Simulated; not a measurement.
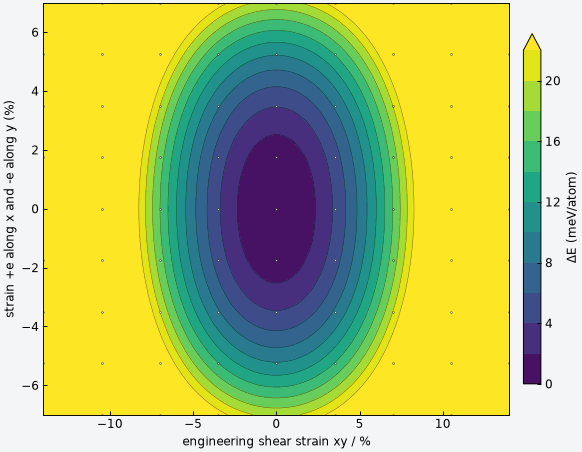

ThPb3 (Pm-3m, No. 221; 4 atoms in the cell). The energy is mapped over two homogeneous strains (x, y and z along the cube axes). Coordinates scanned: (1) engineering shear strain xy; (2) strain +e along x and -e along y. Nothing is relaxed (symmetry fixes all fractional coordinates). Grid: 9 × 9 points; 25 points were computed and 56 follow by symmetry. Points are written as (first, second). Energies are in meV/atom, from the lowest grid point. The calculation used an electronic-structure code, DFT PBEsol, scalar-relativistic, plane waves, PAW. Settings: cutoff 420 eV, k-mesh 8×8×8, gaussian smearing 0.15 eV, no spin polarisation.

In the figure: filled contours, dots at the grid points, one colour for all values above the top of the scale. Between grid points the surface is interpolated.

Where is the minimum, and how stiff is the crystal against these two strains (in GPa)?

Answer. The interpolated minimum is at 0.0 % and 0.0 %. Divided by the cell volume of 113.1 Å³, the second derivatives of the energy there are about 42 GPa along the first strain and 30 GPa along the second, with a cross term of about 0 GPa (clamped ions). Round the minimum the two coordinates are nearly uncoupled.

Run time: the run behind this (4 atoms in its input) took 2.8 min (wall time) on 4 threads of Arm Neoverse V2. The command was `dft run input.yaml --threads 4 --pin off --max-ram 10240MiB --backend cpu --events-out ev --progress --plain --runs-dir out`. The host was shared with other jobs. The program was a development build.
